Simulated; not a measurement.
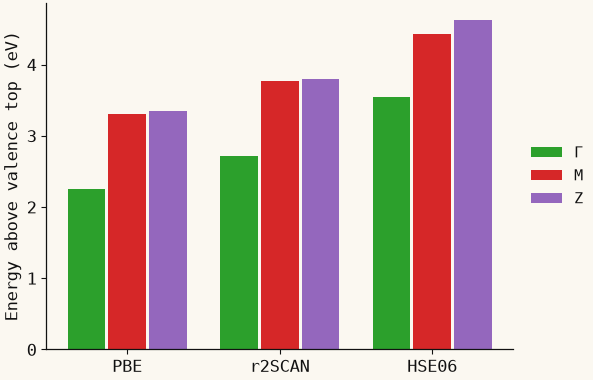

Lowest conduction level at each named k point, counted from the valence-band top at Γ, by several methods on one cell of AlGa$_{3}$N$_{4}$ (ordered alloy on zincblende lattice), space group P-4m2, 8 atoms in the cell, relaxed with r2SCAN; a = 3.160 Å, c = 8.919 Å (tetragonal axes). All runs are without spin-orbit coupling and carry no moments. The cell is at 6 GPa in PBE.

| method | program | Γ (eV) | M (eV) | Z (eV) |
| --- | --- | --- | --- | --- |
| PBE | unnamed code | 2.25 | 3.30 | 3.35 |
| r2SCAN | unnamed code | 2.71 | 3.77 | 3.80 |
| HSE06 | unnamed code | 3.54 | 4.43 | 4.63 |

**Estimate the PBE0 values. It was run as: PBE0, built-in PAW set, 4×4×2 k mesh, 420 eV cutoff, fixed occupations.**

PBE0 keeps the long-range exact exchange that HSE06 screens off, so it lies above HSE06, here by 0.72 eV at Γ. PBE0 gives 4.26 eV at Γ, 5.17 eV at M and 5.36 eV at Z, which is +2.01 eV from PBE at Γ.

**Does PBE0 shift these levels rigidly from PBE?**

The shifts are +2.01 eV at Γ, +1.87 eV at M and +2.01 eV at Z, and at points that aren't plotted +2.22 eV (X), +2.26 eV (R) and +1.95 eV (A): over the named points that both runs hold, a spread of 0.39 eV on a mean of 2.05 eV, so one shift describes them only roughly.

**How do the methods rank at Γ?**

From low to high: PBE 2.25, r2SCAN 2.71, HSE06 3.54, PBE0 4.26 eV.

Settings. PBE: built-in PAW set, 8×8×4 k mesh, 420 eV cutoff, Fermi-Dirac smearing of 0.02 eV. r2SCAN: built-in PAW set, 8×8×4 k mesh, 500 eV cutoff, fixed occupations. HSE06: built-in PAW set, 4×4×2 k mesh, 420 eV cutoff, fixed occupations.

The cell was built by a generator and needn't be a form met in nature. r2SCAN, HSE06 and PBE0: the PAW data sets were made with another functional. LDA, GGA and most meta-GGA functionals understate gaps. HSE06 and PBE0: the k mesh is coarse, so the values aren't converged, least of all with exact exchange.

Wall-clock times with 8 atoms in the input: PBE band structure, 8.5 s; r2SCAN single point, 11 s; PBE0 single point, 45 s; HSE06 single point, 46 s. They ran on 4 threads of Arm Neoverse V1. Launch command: `dft run input.yaml --threads 4 --pin off --max-ram 6451MiB --backend cpu --events-out ev --progress --plain --runs-dir out`. The times give a sense of scale, and aren't a controlled comparison. The hosts were shared with other jobs. The program was a development build.
